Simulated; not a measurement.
## CuI: band-structure calculation (part 2 of 2)

CuI (F-43m, 2 atoms in the cell); DFT, PBE with spin-orbit coupling, plane waves, PAW; cutoff 420 eV, 8×8×8 k-mesh, Fermi–Dirac smearing of 0.02 eV. The structure was built on a prototype by a generator. The geometry comes from this level: r2SCAN.

Geometry of the input (Å; fractional positions):
```
0.0000  3.0120  3.0120
3.0120  0.0000  3.0120
3.0120  3.0120  0.0000
Cu 0.0000  0.0000  0.0000
I  0.2500  0.2500  0.2500
```

**File rho_z.tsv, continued**
```
1.561873	5.728228e-1	0.000000e0	0.000000e0	0.000000e0	0.000000e0
1.703861	3.900108e-1	0.000000e0	0.000000e0	0.000000e0	0.000000e0
1.845849	2.687309e-1	0.000000e0	0.000000e0	0.000000e0	0.000000e0
1.987838	2.031294e-1	0.000000e0	0.000000e0	0.000000e0	0.000000e0
2.129826	1.631951e-1	0.000000e0	0.000000e0	0.000000e0	0.000000e0
2.271815	1.317261e-1	0.000000e0	0.000000e0	0.000000e0	0.000000e0
2.413803	1.073377e-1	0.000000e0	0.000000e0	0.000000e0	0.000000e0
2.555791	8.985664e-2	0.000000e0	0.000000e0	0.000000e0	0.000000e0
2.697780	7.861623e-2	0.000000e0	0.000000e0	0.000000e0	0.000000e0
2.839768	7.360032e-2	0.000000e0	0.000000e0	0.000000e0	0.000000e0
2.981757	7.512166e-2	0.000000e0	0.000000e0	0.000000e0	0.000000e0
3.123745	8.481471e-2	0.000000e0	0.000000e0	0.000000e0	0.000000e0
3.265733	1.086520e-1	0.000000e0	0.000000e0	0.000000e0	0.000000e0
3.407722	1.594979e-1	0.000000e0	0.000000e0	0.000000e0	0.000000e0
3.549710	2.587179e-1	0.000000e0	0.000000e0	0.000000e0	0.000000e0
3.691699	4.430678e-1	0.000000e0	0.000000e0	0.000000e0	0.000000e0
3.833687	7.573299e-1	0.000000e0	0.000000e0	0.000000e0	0.000000e0
3.975676	1.198953e0	0.000000e0	0.000000e0	0.000000e0	0.000000e0
4.117664	1.639587e0	0.000000e0	0.000000e0	0.000000e0	0.000000e0
```

**File v_z.tsv**
```
# z_ang	v_es[eV]	v_tot[eV]	b_x[eV]	b_y[eV]	b_z[eV]
# format = dft-planar-average/11
# xc	pbe
# density_cutoff_ev	1680
# datasets	Cu=:simpson_from_first_knot:soft	I=:simpson_from_first_knot:soft
# lattice	0.000000000	3.012029078	3.012029078
# lattice	3.012029078	0.000000000	3.012029078
# lattice	3.012029078	3.012029078	0.000000000
# sites	2
# site	29	0.000000000	0.000000000	0.000000000
# site	53	1.506014539	1.506014539	1.506014539
0.000000	1.337654e0	-9.554699e0	0.000000e0	0.000000e0	0.000000e0
0.141988	5.533899e-1	-1.068075e1	0.000000e0	0.000000e0	0.000000e0
0.283977	2.915955e-1	-1.117383e1	0.000000e0	0.000000e0	0.000000e0
0.425965	6.436093e-1	-1.094833e1	0.000000e0	0.000000e0	0.000000e0
0.567954	1.567275e0	-1.005376e1	0.000000e0	0.000000e0	0.000000e0
0.709942	2.866154e0	-8.683388e0	0.000000e0	0.000000e0	0.000000e0
0.851930	4.218650e0	-7.167917e0	0.000000e0	0.000000e0	0.000000e0
0.993919	5.298008e0	-5.850718e0	0.000000e0	0.000000e0	0.000000e0
1.135907	5.923010e0	-4.933383e0	0.000000e0	0.000000e0	0.000000e0
1.277896	6.148302e0	-4.378152e0	0.000000e0	0.000000e0	0.000000e0
1.419884	6.196443e0	-3.945941e0	0.000000e0	0.000000e0	0.000000e0
1.561873	6.269856e0	-3.419285e0	0.000000e0	0.000000e0	0.000000e0
1.703861	6.519076e0	-2.648105e0	0.000000e0	0.000000e0	0.000000e0
1.845849	7.039830e0	-1.553338e0	0.000000e0	0.000000e0	0.000000e0
1.987838	7.843923e0	-1.785875e-1	0.000000e0	0.000000e0	0.000000e0
2.129826	8.841794e0	1.352498e0	0.000000e0	0.000000e0	0.000000e0
2.271815	9.845166e0	2.843210e0	0.000000e0	0.000000e0	0.000000e0
2.413803	1.064765e1	4.069111e0	0.000000e0	0.000000e0	0.000000e0
2.555791	1.115090e1	4.917076e0	0.000000e0	0.000000e0	0.000000e0
2.697780	1.139905e1	5.363423e0	0.000000e0	0.000000e0	0.000000e0
2.839768	1.145057e1	5.438205e0	0.000000e0	0.000000e0	0.000000e0
2.981757	1.132221e1	5.255290e0	0.000000e0	0.000000e0	0.000000e0
3.123745	1.097699e1	4.754267e0	0.000000e0	0.000000e0	0.000000e0
3.265733	1.030145e1	3.694044e0	0.000000e0	0.000000e0	0.000000e0
3.407722	9.249727e0	2.071621e0	0.000000e0	0.000000e0	0.000000e0
3.549710	7.910183e0	8.117469e-2	0.000000e0	0.000000e0	0.000000e0
3.691699	6.456104e0	-2.064292e0	0.000000e0	0.000000e0	0.000000e0
3.833687	5.046983e0	-4.159621e0	0.000000e0	0.000000e0	0.000000e0
3.975676	3.722234e0	-6.132138e0	0.000000e0	0.000000e0	0.000000e0
4.117664	2.458261e0	-7.972820e0	0.000000e0	0.000000e0	0.000000e0
```

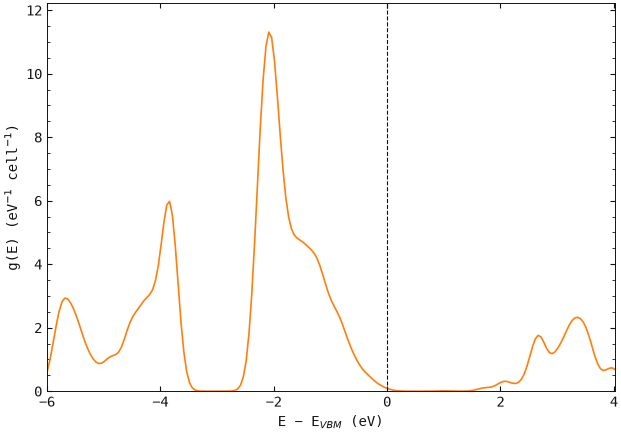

*Density of states (the curve is built from the levels of the k mesh with Gaussians 0.3 eV wide, which also blur the band edges), with energies from the valence-band top.*

There is a gap of 1.01 eV on the k-point mesh. Small ripples come from the finite k-point mesh.

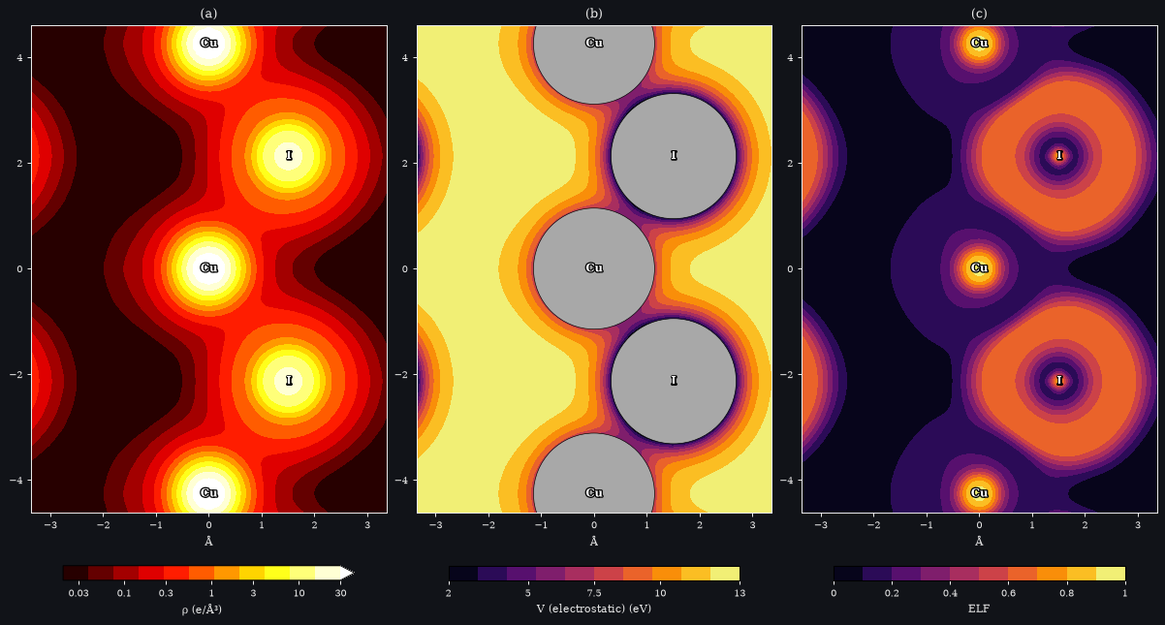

*(a) valence charge density (pseudo); (b) electrostatic potential energy of an electron; (c) ELF on the (101) plane of the conventional cell. Grey discs, where drawn, cover atomic cores.*

Cu–I (2.61 Å): the density is about 0.42 e/Å³ at the midpoint, with its minimum of 0.37 e/Å³ about 1.1 Å from Cu; the ELF is about 0.55 at the midpoint. Away from the nuclei the density in this plane falls to 0.01 e/Å³ at its lowest. The strong features right at Cu lie inside the PAW spheres (semicore, d or f shells) and say nothing about bonding. Outside the cores the potential energy rises away from the atoms and is highest about 2.6 Å from the nearest atoms; outside the discs it spans about 11 eV, and its zero is arbitrary. In a PAW calculation such maps are meaningful between the atoms, not at the nuclei.

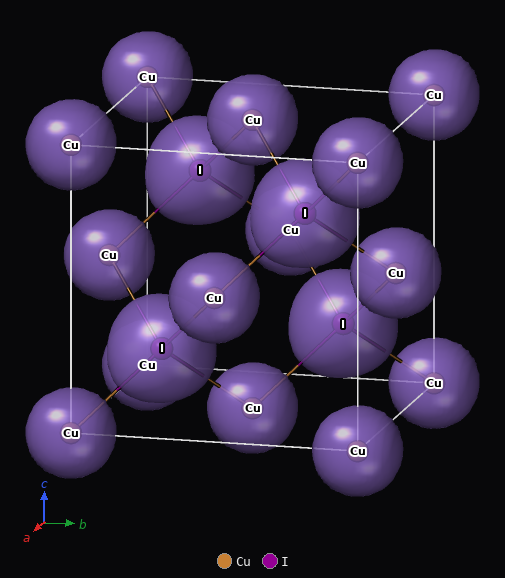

*Isosurface of the valence charge density (pseudo) at 0.5 e/Å³ (purple), seen slightly off an axis. Sticks mark near contacts. The outline is the cell set on symmetry axes.*

At this value the density breaks into separate islands; it holds about 85 % of the electrons treated as valence (semicore included). It is pinched off along the Cu–I (2.61 Å) contacts. On the grid the lowest density along these lines, outside the cores, is 0.37 e/Å³ (Cu–I, 2.61 Å).

**Summary**

| quantity | value |
| --- | --- |
| outcome | converged |
| space group (tolerance 0.01 Å) | F-43m (216) |
| electrons treated | 36 |
| free energy | −14141.7591 eV |
| Fermi energy | 9.116 eV |
| gap on the k-point mesh | 1.01 eV |
| net moment of the cell | 0.00 μB |
| integrated absolute moment | 0.00 μB |
| pressure | 1.20 GPa |
| largest force (length of the vector) | under 0.001 eV/Å |
| wall time | 14 s (CPU time 28 s) |
| peak memory | 0.54 GiB |

Hardware used: 2 threads of Arm Neoverse V1. The host was shared with other jobs. The program was a development build.
